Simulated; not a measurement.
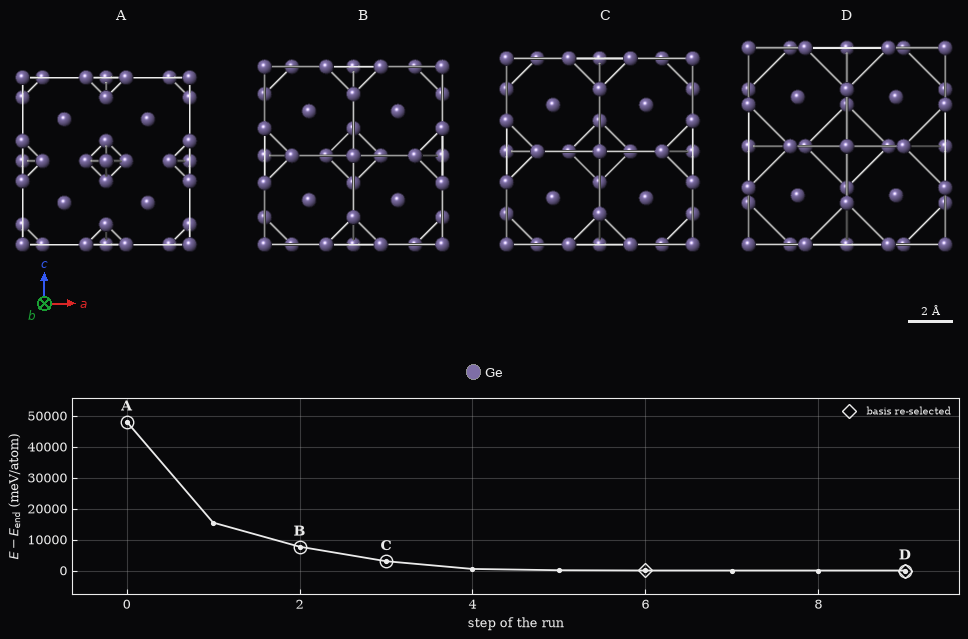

Frames of a relaxation of crystalline Ge (a generated structure, set up in F-43m) (coarse preliminary run), marked on the history of the run. The picture is a ball-and-stick view of the conventional cell (4 times the calculation's cell), seen along the b axis. Lengths and directions refer to the drawn axes.

Method: DFT PBE, scalar-relativistic, plane waves, PAW.

Input
```yaml
crystal:
  lattice:
    - [0.0, 3.87210216, 3.87210216]
    - [3.87210216, 0.0, 3.87210216]
    - [3.87210216, 3.87210216, 0.0]
  atoms:
    - { symbol: Ge, position: [0.38024624, 0.61975376, 0.61975376] }
    - { symbol: Ge, position: [0.61975376, 0.38024624, 0.38024624] }
    - { symbol: Ge, position: [0.61975376, 0.38024624, 0.61975376] }
    - { symbol: Ge, position: [0.38024624, 0.61975376, 0.38024624] }
    - { symbol: Ge, position: [0.61975376, 0.61975376, 0.38024624] }
    - { symbol: Ge, position: [0.38024624, 0.38024624, 0.61975376] }
    - { symbol: Ge, position: [0.75, 0.75, 0.75] }
    - { symbol: Ge, position: [0.0, 0.0, 0.0] }
basis:
  ecutwfc: 420
kpoints:
  mp_grid: { grid: [4, 4, 4] }
hamiltonian:
  xc: pbe
scf:
  occupations: { method: gaussian, width: 0.1 }
  lower_state_search: "off"
output:
  forces: true
  stress: true
  eigenvalues: true
relax:
  adjacent_minimum: "off"
  f_tol: 0.04
  max_steps: 70
  cell: { stress_tol: 0.4 }
```

Launched with:
```bash
dft run input.yaml --threads 1 --pin off --max-ram 2560MiB --backend cpu --events-out ev --progress --plain --runs-dir out
```

Describe the path.

Answer. The largest moves relative to the cell, 0.84 Å, are those of Ge1, Ge2, Ge3, Ge4, Ge5 and Ge6. Ge2 goes along −a. Cell: a = b = c 7.744 → 9.117 Å (+17.7 %). Volume +63.2 %. Some distances before and after: Ge1–Ge2 1.855 → 3.856 Å, Ge1–Ge3 1.312 → 2.726 Å, Ge1–Ge8 2.945 → 2.631 Å. The space group stays F-43m (No. 216). Over 7 accepted moves (9 points after the start) the energy falls by 48135 meV per atom. Largest force component: 330 eV/Å at the start, 0.02 eV/Å at the end. The pressure goes from 856.91 to 0.03 GPa. The SCF was repeated twice at an unchanged geometry on a basis and grid sized afresh for the cell, which shifted the energy by 82.8 meV per atom at most. Energy changes below include the shifts from bases selected anew. From step 0 to 2: Ge atoms move most (0.28 Å), volume +20.6 %, energy −40440 meV per atom. From step 2 to 3: Ge atoms move most (0.10 Å), volume +14.8 %, energy −4693 meV per atom. From step 3 to 9: Ge atoms move most (0.42 Å), volume +17.9 %, energy −3002 meV per atom.

| step | E − E(0), meV/atom | largest force component, eV/Å | pressure, GPa | volume, Å³/atom | note |
| --- | --- | --- | --- | --- | --- |
| 0 | 0.00 | 330.1177 | 856.91 | 14.514 |  |
| 1 | -32647.76 | 112.1822 | 355.43 | 15.210 |  |
| 2 | -40439.83 | 58.0016 | 177.97 | 17.503 |  |
| 3 | -45132.99 | 25.5330 | 75.96 | 20.087 |  |
| 4 | -47633.99 | 5.5987 | 13.54 | 22.914 |  |
| 5 | -48049.32 | 0.0320 | 0.25 | 23.050 |  |
| 6 | -48132.14 | 0.0225 | 1.38 | 23.050 | same geometry, new basis |
| 7 | -48134.06 | 0.1494 | -0.13 | 23.681 |  |
| 8 | -48134.75 | 0.0197 | 0.03 | 23.683 |  |
| 9 | -48134.84 | 0.0197 | 0.03 | 23.683 | same geometry, new basis |

The PBE cell relaxation behind this (8 atoms in its input) took 84 s on one thread of Arm Neoverse V2, with a peak memory of 0.43 GiB. The host was shared with other jobs. The program was a development build.
